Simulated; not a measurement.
Geometry relaxation, with input and output: MoSe (part 2 of 2)

Continued. System: MoSe (P6₃/mmc, 4 atoms in the cell). Method: DFT PBE, scalar-relativistic, plane waves, PAW, spin-polarised; cutoff 420 eV, 6×6×4 k-mesh, Gaussian smearing of 0.1 eV, collinear spins. The structure was made by swapping elements on the sites of another compound; it need not be a known phase. It belongs to a series of runs on one base structure; here: nickel arsenide type (P6_3/mmc, No. 194).

Log, continued:
```
relax step   4: F+E_penalty+E_count = -20849.88141272 eV  Δ(F+E_penalty+E_count) = -3.156e-2 eV  max|allowed force component| = 2.486e-17 eV/Å  Δτ_max = 0.0000 Å  P = +0.443 GPa  Ω = 72.868 Å³  energy of the carried Pulay correction = +4.702e-4 eV  (7 SCF iters, dr2 threshold 4.00e-7 eV, accepted)
Crystal: 4 atoms, lattice volume = 73.164 Å³
iter 1 solved again at ethr=1.68e-7 eV; its pass at ethr=3.10e-3 eV (dr2=1.01e-4 eV) is discarded
SCF iter   1: F=—  HF=-20849.882578 eV  |F-HF|=—  |Δ(HF+E_count)|=         —  Δρ=3.24e-4 (↑2.93e-4 ↓3.24e-4)  dr2=2.64e-4  dr2_m=4.77e-7  M=-0.001 μB ∫|m|=0.001 μB  β_m=0.30  ethr=1.68e-7  ⟨swp⟩=3.0  Hψ=8454  notcnv=0
eigensolver tolerance schedule calibrated: the retry pair's looser diagonalisation under-reported the residual by θ = 0.62 (0.14/decade); ethr = c·dr2/N_el runs at the constant in force after the calibration composes with the one it found (an armed cap, an earlier calibration), c = 4.8e-2
preconditioner: auto → Resta (q_TF=auto, 2.640 Å⁻¹)  ε∞=8.9  [insulator: Δε(μ)=0.135 eV  Ē_g=7.571 eV  σ=0.100 eV  W_gap=0.62  n_scr=22 (ndim 8)  ℏωp=21.3 eV  f_vac=0.013  D(μ)=2.19/eV (n_scr^D=20)  ε∞_Penn≈8.9]
spin=Collinear: Resta preconditioning applied to the charge; magnetization (m = ρ↑ − ρ↓) channel mixes plain (no charge-response kernel on spin).
SCF iter   2: F=—  HF=-20849.882539 eV  |F-HF|=—  |Δ(HF+E_count)|=   3.83e-5  Δρ=2.27e-4 (↑2.04e-4 ↓2.27e-4)  dr2=1.23e-4  dr2_m=2.90e-7  M=-0.001 μB ∫|m|=0.001 μB  β_m=0.62  ethr=1.68e-7  ⟨swp⟩=1.2  Hψ=1576  notcnv=0
SCF iter   3: F=—  HF=-20849.882512 eV  |F-HF|=—  |Δ(HF+E_count)|=   2.70e-5  Δρ=3.42e-5 (↑3.42e-5 ↓3.19e-5)  dr2=1.54e-6  dr2_m=2.70e-8  M=-0.000 μB ∫|m|=0.000 μB  β_m=0.64  ethr=9.79e-8  ⟨swp⟩=2.1  Hψ=2732  notcnv=0
iter 4 did not close the SCF: its close was put off for a magnetic moment that had not settled (scf_convergence_deferred on its scf_iter line)
SCF iter   4: F=-20849.882513 eV  HF=-20849.882512 eV  |F-HF|=1.50e-7  |Δ(HF+E_count)|=   1.03e-7  Δρ=1.49e-5 (↑1.49e-5 ↓1.42e-5)  dr2=3.86e-7  dr2_m=9.16e-9  M=-0.000 μB ∫|m|=0.000 μB  β_m=0.73  ethr=3.18e-10  ⟨swp⟩=6.9  Hψ=7890  notcnv=0
iter 5 did not close the SCF: its close was put off for a magnetic moment that had not settled (scf_convergence_deferred on its scf_iter line)
SCF iter   5: F=-20849.882513 eV  HF=-20849.882513 eV  |F-HF|=3.64e-8  |Δ(HF+E_count)|=   1.68e-7  Δρ=3.89e-6 (↑3.74e-6 ↓3.89e-6)  dr2=4.69e-8  dr2_m=1.41e-9  M=-0.000 μB ∫|m|=0.000 μB  β_m=0.85  ethr=3.07e-10  ⟨swp⟩=2.7  Hψ=5904  notcnv=0
SCF iter   6: F=-20849.882513 eV  HF=-20849.882513 eV  |F-HF|=4.47e-9  |Δ(HF+E_count)|=   4.11e-8  Δρ=1.44e-6 (↑1.44e-6 ↓1.44e-6)  dr2=7.66e-9  dr2_m=1.30e-10  M=-0.000 μB ∫|m|=0.000 μB  ethr=3.73e-11  ⟨swp⟩=1.8  Hψ=4687  notcnv=0
the starting moments were not kept: the SCF closed with an absolute magnetisation of 2.6e-5 μB, where they sum to 0.48 μB in size (2 sites). That is at most 0.1 of that sum. Measured as dr2_m measures the in/out step, that magnetisation stands 9.8e-11 eV from none, at or under the dr2_threshold of 4.0e-7 eV: it is no larger than a step whose dr2_m would equal this threshold.
SCF 5 converged in 6 iterations: F = -20849.882513 eV  dr2 = 7.66e-9
relax step   5: F+E_penalty+E_count = -20849.88251256 eV  Δ(F+E_penalty+E_count) = -1.100e-3 eV  max|allowed force component| = 2.342e-17 eV/Å  Δτ_max = 0.0000 Å  P = +0.005 GPa  Ω = 73.164 Å³  energy of the carried Pulay correction = +4.299e-4 eV  (6 SCF iters, dr2 threshold 4.00e-7 eV, accepted)
Basis set: ecut = 420 eV, 1409 PW (Γ), exchange–correlation on 60×60×72 points (8 copies of the dense FFT grid, shifted against one another)
Initial wavefunctions: pseudopotential atomic-orbital guess (no wavefunctions were taken with the density)
iter 1 solved again at ethr=1.16e-7 eV; its pass at ethr=3.10e-3 eV (dr2=6.96e-5 eV) is discarded
SCF iter   1: F=—  HF=-20849.879933 eV  |F-HF|=—  |Δ(HF+E_count)|=         —  Δρ=3.42e-4 (↑3.42e-4 ↓3.42e-4)  dr2=9.12e-6  dr2_m=1.26e-10  M=-0.000 μB ∫|m|=0.000 μB  β_m=0.30  ethr=1.16e-7  ⟨swp⟩=3.6  Hψ=9494  notcnv=0
preconditioner: auto → Resta (q_TF=auto, 2.640 Å⁻¹)  ε∞=8.9  [insulator: Δε(μ)=0.135 eV  Ē_g=7.573 eV  σ=0.100 eV  W_gap=0.61  n_scr=22 (ndim 8)  ℏωp=21.3 eV  f_vac=0.012  D(μ)=2.16/eV (n_scr^D=20)  ε∞_Penn≈8.9]
spin=Collinear: Resta preconditioning applied to the charge; magnetization (m = ρ↑ − ρ↓) channel mixes plain (no charge-response kernel on spin).
SCF iter   2: F=—  HF=-20849.881027 eV  |F-HF|=—  |Δ(HF+E_count)|=   1.09e-3  Δρ=2.41e-4 (↑2.41e-4 ↓2.41e-4)  dr2=4.43e-6  dr2_m=9.07e-11  M=-0.000 μB ∫|m|=0.000 μB  β_m=0.64  ethr=1.52e-8  ⟨swp⟩=2.0  Hψ=1832  notcnv=0
SCF iter   3: F=—  HF=-20849.882096 eV  |F-HF|=—  |Δ(HF+E_count)|=   1.07e-3  Δρ=9.56e-6 (↑9.56e-6 ↓9.55e-6)  dr2=2.02e-8  dr2_m=1.45e-11  M=-0.000 μB ∫|m|=0.000 μB  β_m=0.64  ethr=7.38e-9  ⟨swp⟩=2.0  Hψ=1916  notcnv=0
SCF iter   4: F=—  HF=-20849.882102 eV  |F-HF|=—  |Δ(HF+E_count)|=   6.01e-6  Δρ=1.29e-6 (↑1.27e-6 ↓1.29e-6)  dr2=2.74e-9  dr2_m=5.70e-12  M=-0.000 μB ∫|m|=0.000 μB  β_m=0.76  ethr=4.27e-12  ⟨swp⟩=5.3  Hψ=6226  notcnv=0
SCF iter   5: F=-20849.882102 eV  HF=-20849.882102 eV  |F-HF|=1.82e-10  |Δ(HF+E_count)|=   2.31e-9  Δρ=4.35e-7 (↑3.97e-7 ↓4.35e-7)  dr2=8.06e-10  dr2_m=1.20e-12  M=-0.000 μB ∫|m|=0.000 μB  ethr=4.27e-12  ⟨swp⟩=4.0  Hψ=4486  notcnv=0
the starting moments were not kept: the SCF closed with an absolute magnetisation of 2.4e-6 μB, where they sum to 0.48 μB in size (2 sites). That is at most 0.1 of that sum. Measured as dr2_m measures the in/out step, that magnetisation stands 8.8e-13 eV from none, at or under the dr2_threshold of 2.6e-9 eV: it is no larger than a step whose dr2_m would equal this threshold.
SCF 6 converged in 5 iterations: F = -20849.882102 eV  dr2 = 8.06e-10
relax step   6: F+E_penalty+E_count = -20849.88210156 eV  Δ(F+E_penalty+E_count) = +4.110e-4 eV  max|allowed force component| = 2.342e-17 eV/Å  Δτ_max = 0.0000 Å  P = +0.006 GPa  Ω = 73.164 Å³  stress off target by 6.66e-2 GPa  SCF on the basis re-selected at this cell (its energy is not comparable with the rows above)  (5 SCF iters)
```

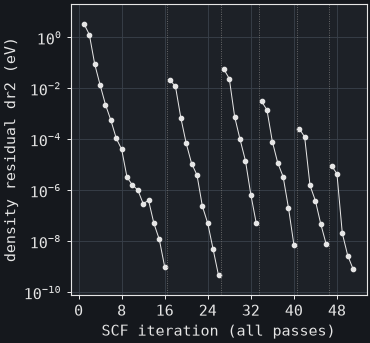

*Convergence of the self-consistent field: density residual dr2 against the SCF iteration. The dotted lines part the SCF passes of the relaxation: geometry steps, rejected trials and re-solves on a re-selected basis.*

The 6 passes take 5 to 16 iterations each, 51 in all.

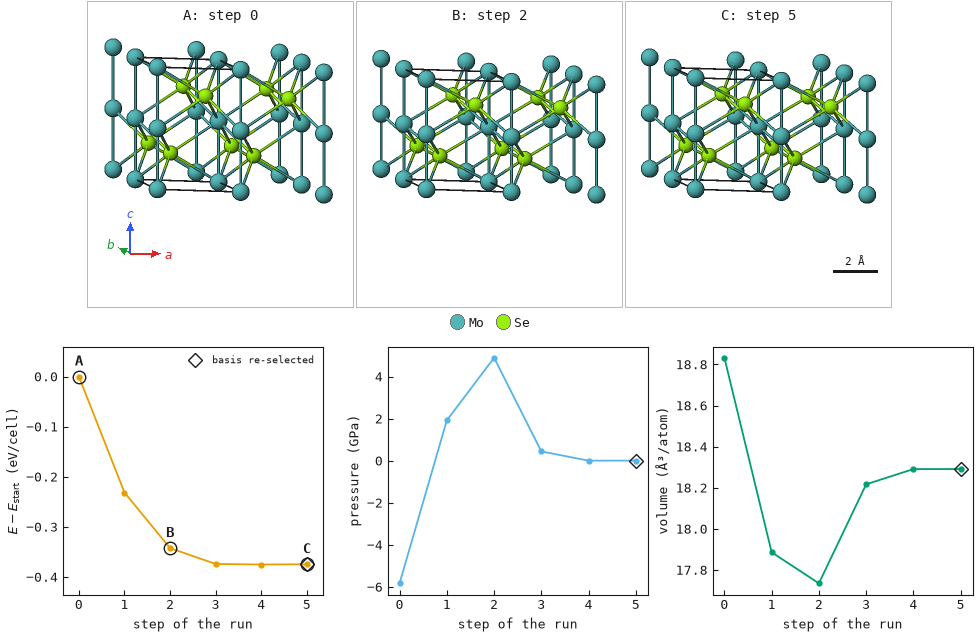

*Frames of the relaxation (ball-and-stick view of the cell of the calculation, repeated 2 × 2 × 1, seen at an oblique angle) above the curves, on which the letters mark them (the first geometry is step 0 here and step 1 in the log).*

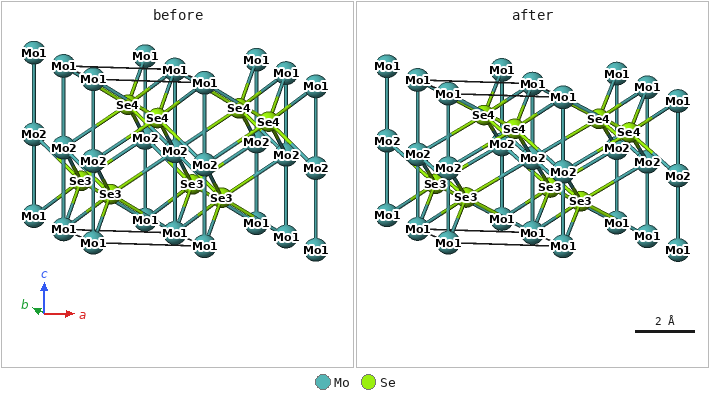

*Before (left) and after (right) the relaxation, at one scale (ball-and-stick view of the cell of the calculation, repeated 2 × 2 × 1, seen at an oblique angle).*

No atom moves by more than 0.005 Å relative to the cell. Cell: a = b 3.934 → 4.061 Å (+3.2 %), c 5.620 → 5.124 Å (−8.8 %). Volume −2.9 %. Among the contacts that change: Mo1–Mo2 2.810 → 2.562 Å. Among the angles that change: Mo1–Se3–Mo2 63.5° → 57.3°, Mo1–Se3–Mo1 94.9° → 98.9°. The space group stays P6_3/mmc (No. 194). The energy falls by 0.375 eV per cell of the calculation in 4 geometry steps. All forces vanish by symmetry, so only the cell relaxes. Pressure: −5.83 GPa at the start and 0.01 GPa at the end. A last SCF at the same geometry on a re-selected plane-wave basis shifts the energy by +0.4 meV per cell of the calculation. (Atoms are counted from 1 in the order of the input.)

```
basis re-selected at this cell: Δ(F+E_penalty+E_count) = +4.110e-4 eV, ΔP = +0.001 GPa vs the last step (what re-selecting the basis moved, of the pressure what is left beyond the Pulay correction that the steps carried, after the strain that the cell walked since its last selection, with what the two solves' SCF thresholds leave and, on support functions, any second-order correction that the steps lacked; it is no measure of the basis error at this ecutwfc). The dense FFT grid was sized anew with the basis: this SCF ran on 30×30×36 points, the steps before it on 27×27×40, so part of this shift can come from that change (see relax.cell in the input reference). This SCF's stress stands 6.66e-2 GPa from its target on what of the cell is left free (relax.cell.stress_tol is 4.00e-1 GPa) and its largest allowed force component is 2.34e-17 eV/Å (relax.f_tol is 4.00e-2 eV/Å): within both
SCF converged after 5 iterations
Magnetization: -0.0000 μB (30.0000 up, 30.0000 down)
Absolute magnetization: 0.0000 μB (∫|ρ↑−ρ↓|, with the PAW one-centre terms)
Spin contamination: 0.0000 ħ² per cell (⟨S²⟩ above its minimum at these occupations)
Per-site moments (μB) at R_I (Å): [(-7.961852779998866e-7, 1.056820763194439), (-7.961852777519783e-7, 1.056820763194439), (1.0630601489655119e-7, 1.1019895156061217), (1.063060149062293e-7, 1.1019895156061212)]
Free energy (F): -20849.882102 eV
Harris-Foulkes:  -20849.882102 eV  (|F-HF|=1.82e-10)
Internal energy: -20849.871294 eV  (E = F + TS)
E sigma→0 (E₀):  -20849.876698 eV
Entropy (-TS):   -0.010807 eV (-2.702 meV/atom)
Fermi energy:    15.722723 eV
--- Per-component energies (eV) ---
  E_band       = -830.497450
  E_kinetic    = 1125.198778
  E_local      = -6142.460982  (includes V_loc(G=0)·N_el)
  E_nonlocal   = -898.824198
  E_hartree    = 2798.263668
  E_xc         = -575.513441
  E_vxc        = -654.917809  (∫ρ·V_xc dr)
  E_paw        = -10229.235624  (= ΣΔE_a)
  E_vpaw       = 143.979441  (= ΣTr[D̂ρ^β])
  E_aug_tail   = -0.001123  (compensation charges beyond the density's cutoff)
  E_ewald      = -6927.298373
  E_smearing   = -0.010807  (= −TS)
  E_closure    = 0.000000  (closes the sum)
  Σ components = -20849.882102   (vs F -20849.882102, Δ=0.00e0)
--- Forces (eV/Å), atoms counted from 1 ---
  atom   1  Mo     0.00000000     0.00000000     0.00000000
  atom   2  Mo    -0.00000000     0.00000000     0.00000000
  atom   3  Se    -0.00000000    -0.00000000    -0.00000000
  atom   4  Se    -0.00000000     0.00000000     0.00000000
  max |Σ_I F_I| component: 4.63e-18 eV/Å
--- Stress (GPa, compression-positive) ---
       -0.024751      -0.000000      -0.000000
       -0.000000      -0.024751       0.000000
       -0.000000       0.000000       0.066622
  P = ⅓ Tr σ = 0.0057 GPa (0.057 kbar)
--- Band table (eV; the first three rows and the last of 42) ---
  k-point 0 ↑: bands = ["-45.4676", "-45.2383", "-33.2079", "-33.2079", "-33.2070", "-33.2070", "-33.2066", "-33.2066", "-33.2062", "-33.2062", "-33.2008", "-33.2002", "-20.4034", "-19.5613", "-19.5613", "-19.3519", "-19.3519", "-18.7718", "0.2173", "2.3423", "8.9395", "9.5348", "9.5348", "11.7252", "12.9646", "12.9646", "13.3142", "13.3142", "14.6717", "14.7120", "14.7120", "17.8096", "17.8096", "17.9810", "18.7153", "20.0940", "20.0940"]
  k-point 1 ↑: bands = ["-45.4347", "-45.2726", "-33.2080", "-33.2080", "-33.2072", "-33.2072", "-33.2066", "-33.2066", "-33.2059", "-33.2059", "-33.2007", "-33.2003", "-20.1803", "-19.5311", "-19.5311", "-19.3831", "-19.3831", "-19.0285", "0.4625", "1.9275", "9.6250", "9.8546", "9.8546", "12.1359", "12.1359", "12.3096", "13.3632", "13.3632", "13.7214", "15.4729", "15.4729", "17.3026", "17.3026", "17.4735", "19.6615", "19.6615", "20.0549"]
  k-point 2 ↑: bands = ["-45.3543", "-45.3543", "-33.2078", "-33.2078", "-33.2078", "-33.2078", "-33.2060", "-33.2060", "-33.2060", "-33.2060", "-33.2005", "-33.2005", "-19.6210", "-19.6210", "-19.4577", "-19.4577", "-19.4577", "-19.4577", "1.1191", "1.1191", "10.7676", "10.7676", "10.7676", "10.7676", "11.2066", "11.2066", "14.4622", "14.4622", "14.4622", "14.4622", "15.1394", "15.1394", "18.4408", "18.4408", "18.4408", "18.4408", "21.1672"]
  k-point 20 ↓: bands = ["-45.3530", "-45.3530", "-33.2073", "-33.2073", "-33.2072", "-33.2072", "-33.2065", "-33.2065", "-33.2058", "-33.2058", "-33.2002", "-33.2002", "-19.6137", "-19.6137", "-19.4835", "-19.4835", "-19.4803", "-19.4803", "1.5556", "1.5556", "9.4050", "9.4050", "10.5576", "10.5576", "11.5904", "11.5904", "14.9011", "14.9011", "14.9118", "14.9118", "16.2431", "16.2431", "16.3352", "16.3352", "19.4659", "19.4659", "21.9079"]
--- Relaxed structure (5 steps of the walk, 5 accepted, 1 SCFs on fresh bases) ---
  F+E_penalty+E_count = -20849.88210156 eV   max|allowed force component| = 2.342e-17 eV/Å   (the final SCF, on the basis selected at the relaxed cell)
  cell:  # Å, volume = 73.1642 Å³
    - [4.060508426417933, -2.979509266715355e-11, 2.99931452412534e-29]
    - [-2.0302542131831633, 3.516503449573604, -3.539871548174996e-18]
    - [8.542998916578082e-35, -5.8392741788914926e-18, 5.123979457912433]
  atoms:
    - { symbol: Mo, position: [4.4442678499047355e-34, 5.614172329796683e-35, 2.3569958505750604e-35] }
    - { symbol: Mo, position: [4.333342374871281e-34, 2.8888949165808538e-34, 0.5000000000000001] }
    - { symbol: Se, position: [0.3333333333333333, 0.6666666666666666, 0.25000000000000006] }
    - { symbol: Se, position: [0.6666666666666665, 0.33333333333333326, 0.7500000000000001] }
--- Löwdin populations: 4 sites ---
  site symbol       q [e]    m [muB]
     0     Mo     13.8757    -0.0000
     1     Mo     13.8757    -0.0000
     2     Se     16.0110     0.0000
     3     Se     16.0110     0.0000
  spilling = 0.003777 (of n_electrons = 60.000000)
```

File populations.tsv:
```
# site	symbol	l	j	q_up	q_dn
# orbitals = lowdin
# n_electrons = 60.000000
# spilling = 0.003777
0	Mo	0_4S	-	0.981545	0.981545
0	Mo	0_5S	-	0.259728	0.259728
0	Mo	1_4P	-	2.993219	2.993219
0	Mo	2_4D	-	2.703353	2.703354
1	Mo	0_4S	-	0.981545	0.981545
1	Mo	0_5S	-	0.259728	0.259728
1	Mo	1_4P	-	2.993219	2.993219
1	Mo	2_4D	-	2.703353	2.703354
2	Se	0_4S	-	0.849908	0.849908
2	Se	1_4P	-	2.155689	2.155689
2	Se	2_3D	-	4.999897	4.999897
3	Se	0_4S	-	0.849908	0.849908
3	Se	1_4P	-	2.155689	2.155689
3	Se	2_3D	-	4.999897	4.999897
```

Trajectory as extended XYZ (Å, eV, eV/Å), 6 frames, from step=1 to step=6:
```
4
Lattice="3.9341 0.0000 0.0000 -1.9670 3.4070 0.0000 0.0000 0.0000 5.6201" Properties=species:S:1:pos:R:3:forces:R:3 step=1 energy=-20849.50742 pressure_GPa=-5.83
Mo    0.0000    0.0000    0.0000    0.0000   0.0000   0.0000
Mo    0.0000    0.0000    2.8101    0.0000   0.0000   0.0000
Se    0.0000    2.2714    1.4050    0.0000   0.0000   0.0000
Se    1.9670    1.1357    4.2151    0.0000   0.0000   0.0000
4
Lattice="3.9310 0.0000 0.0000 -1.9655 3.4043 0.0000 0.0000 0.0000 5.3462" Properties=species:S:1:pos:R:3:forces:R:3 step=2 energy=-20849.73886 pressure_GPa=1.92
Mo    0.0000    0.0000    0.0000    0.0000   0.0000   0.0000
Mo    0.0000    0.0000    2.6731    0.0000   0.0000   0.0000
Se    0.0000    2.2695    1.3366    0.0000   0.0000   0.0000
Se    1.9655    1.1348    4.0097    0.0000   0.0000   0.0000
4
Lattice="4.0189 0.0000 0.0000 -2.0095 3.4805 0.0000 0.0000 0.0000 5.0716" Properties=species:S:1:pos:R:3:forces:R:3 step=3 energy=-20849.84985 pressure_GPa=4.90
Mo    0.0000    0.0000    0.0000    0.0000   0.0000   0.0000
Mo    0.0000    0.0000    2.5358    0.0000   0.0000   0.0000
Se    0.0000    2.3203    1.2679    0.0000   0.0000   0.0000
Se    2.0095    1.1602    3.8037    0.0000   0.0000   0.0000
4
Lattice="4.0469 0.0000 0.0000 -2.0235 3.5047 0.0000 0.0000 0.0000 5.1375" Properties=species:S:1:pos:R:3:forces:R:3 step=4 energy=-20849.88141 pressure_GPa=0.44
Mo    0.0000    0.0000    0.0000    0.0000   0.0000   0.0000
Mo    0.0000    0.0000    2.5688    0.0000   0.0000   0.0000
Se    0.0000    2.3365    1.2844    0.0000   0.0000   0.0000
Se    2.0235    1.1682    3.8531    0.0000   0.0000   0.0000
4
Lattice="4.0605 0.0000 0.0000 -2.0303 3.5165 0.0000 0.0000 0.0000 5.1240" Properties=species:S:1:pos:R:3:forces:R:3 step=5 energy=-20849.88251 pressure_GPa=0.00
Mo    0.0000    0.0000    0.0000    0.0000   0.0000   0.0000
Mo    0.0000    0.0000    2.5620    0.0000   0.0000   0.0000
Se    0.0000    2.3443    1.2810    0.0000   0.0000   0.0000
Se    2.0303    1.1722    3.8430    0.0000   0.0000   0.0000
4
Lattice="4.0605 0.0000 0.0000 -2.0303 3.5165 0.0000 0.0000 0.0000 5.1240" Properties=species:S:1:pos:R:3:forces:R:3 step=6 energy=-20849.88210 pressure_GPa=0.01
Mo    0.0000    0.0000    0.0000    0.0000   0.0000   0.0000
Mo    0.0000    0.0000    2.5620    0.0000   0.0000   0.0000
Se    0.0000    2.3443    1.2810    0.0000   0.0000   0.0000
Se    2.0303    1.1722    3.8430    0.0000   0.0000   0.0000
```

This output came from the following input.

The input:
```yaml
crystal:
  lattice:
    - [3.9340974265, 0.0, 0.0]
    - [-1.9670487132, 3.4070283123, 0.0]
    - [0.0, 0.0, 5.620139652]
  atoms:
    - { symbol: Mo, position: [0.0, 0.0, 0.0], spin: 0.24 }
    - { symbol: Mo, position: [0.0, 0.0, 0.5], spin: 0.24 }
    - { symbol: Se, position: [0.3333333333, 0.6666666667, 0.25] }
    - { symbol: Se, position: [0.6666666667, 0.3333333333, 0.75] }
basis:
  ecutwfc: 420
kpoints:
  mp_grid: { grid: [6, 6, 4] }
hamiltonian:
  xc: pbe
scf:
  occupations: { method: gaussian, width: 0.1 }
  lower_state_search: "off"
output:
  forces: true
  stress: true
  eigenvalues: true
  populations: true
magnetization:
  spin_polarized: true
relax:
  adjacent_minimum: "off"
  f_tol: 0.04
  max_steps: 70
  cell: { stress_tol: 0.4 }
```

Launch command:
```bash
dft run input.yaml --threads 1 --pin off --max-ram 2560MiB --backend cpu --events-out ev --progress --plain --runs-dir out
```

Results in brief:

- outcome: converged
- space group (tolerance 0.01 Å): P6₃/mmc (194)
- electrons treated: 60
- free energy: −20849.8821 eV
- Fermi energy: 15.723 eV
- gap on the k-point mesh: none (metallic)
- net moment of the cell: 0.00 μB
- integrated absolute moment: 0.00 μB
- pressure: 0.01 GPa
- final volume: 73.16 Å³
- largest force (length of the vector) at the end: under 0.001 eV/Å
- final cell: a = 4.061 Å, b = 4.061 Å, c = 5.124 Å, α = 90.00°, β = 90.00°, γ = 120.00°
- hardware: 1 thread of Intel Xeon (Granite Rapids), 192 GiB of memory available, shared host
- wall time: 23 s
- peak memory: 0.45 GiB

Warnings of the run: starting moments were lost or changed.
